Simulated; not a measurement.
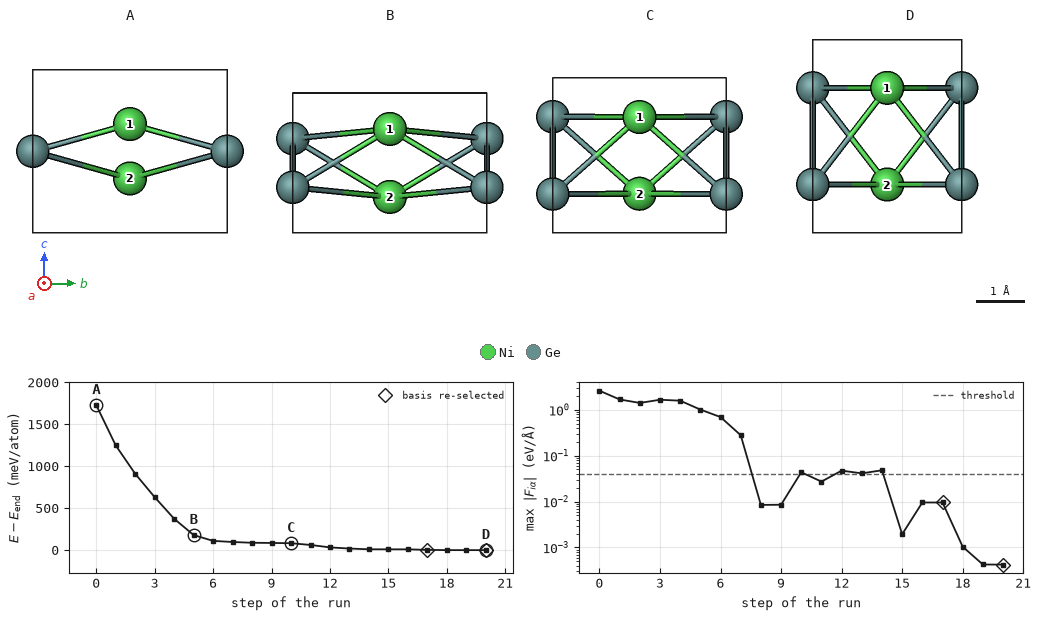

Frames of a relaxation of solid NiGe (built on the random type) (coarse preliminary run), marked on the history of the run. Style: ball-and-stick. Shown: the cell of the calculation, along the a axis.

Case: random cell with space group Pmma (No. 51).

All numbers below come from DFT PBE, scalar-relativistic, plane waves, PAW. Set-up: plane-wave cutoff 420 eV; k-point mesh 4 × 4 × 6; occupations gaussian; smearing width 0.1 eV; collinear spin; cell and atoms relaxed; force threshold 0.04 eV/Å; at most 70 steps.

**What happens along the run?**

The largest moves relative to the cell, 1.01 Å, are those of Ge atoms. Largest moves by element: Ge 1.01 Å, Ni 0.34 Å. Cell: a 3.966 → 4.144 Å (+4.5 %), b 4.083 → 3.126 Å (−23.4 %), c 3.426 → 4.059 Å (+18.5 %). Volume −5.2 %. Near-neighbour distances that change, for instance: Ge–Ge 3.959 → 2.901 Å, Ge–Ni 3.510 → 2.561 Å, Ge–Ge 1.983 → 2.900 Å, Ni–Ni 2.288 → 2.901 Å. Among the angles between lasting bonds that change: Ge–Ni–Ge 148.7° → 75.2°, Ge–Ni–Ge 157.3° → 180.0°, Ge–Ni–Ge 86.2° → 105.9°. The space group (tolerance 0.01 Å) goes from Pmma (No. 51) to Cmmm (No. 65). The energy falls by 1729 meV per atom in 18 accepted moves (20 points after the start). Largest force component: 2.6 eV/Å at the start, 0.00042 eV/Å at the end. The pressure goes from 55.35 to 0.03 GPa. At 2 points the geometry stayed and the basis and grid were re-selected for the new cell (energy shift of 6.6 meV per atom at most each time). The program noted that the starting moments weren't kept. The run took roughly 8 core-minutes on a shared host. Energy changes below include the shifts from bases selected anew. From step 0 to 5: Ge atoms move most (0.51 Å), volume +1.5 %, energy −1549 meV per atom. From step 5 to 10: Ge atoms move most (0.24 Å), volume −3.4 %, energy −97.5 meV per atom. From step 10 to 20: volume −3.3 %, energy −82.6 meV per atom.

```tsv
step	E − E(0), meV/atom	largest force component, eV/Å	pressure, GPa	volume, Å³/atom	note
0	0.00	2.6096	55.35	13.869	
1	-480.62	1.6819	32.52	14.799	
2	-819.12	1.4112	15.49	15.566	
3	-1097.75	1.6568	3.06	15.828	
4	-1355.25	1.5815	-1.86	15.009	
5	-1549.10	1.0120	-2.70	14.071	
6	-1618.86	0.6948	-0.27	13.609	
7	-1631.87	0.2798	1.98	13.384	
8	-1641.36	0.0085	0.75	13.476	
9	-1643.40	0.0085	-0.22	13.597	
10	-1646.62	0.0435	0.20	13.595	
11	-1667.25	0.0272	-0.18	13.528	
12	-1696.46	0.0472	0.92	13.309	
13	-1710.16	0.0412	-0.29	13.284	
14	-1719.13	0.0481	1.12	13.033	
15	-1719.45	0.0019	-0.50	13.153	
16	-1719.62	0.0095	0.01	13.105	
17	-1726.17	0.0095	1.01	13.105	same geometry, new basis
18	-1728.92	0.0010	0.27	13.136	
19	-1729.16	0.0004	0.03	13.146	
20	-1729.18	0.0004	0.03	13.146	same geometry, new basis
```

Limits of the set-up: the k-point mesh may be coarse for a cell with partly filled bands.
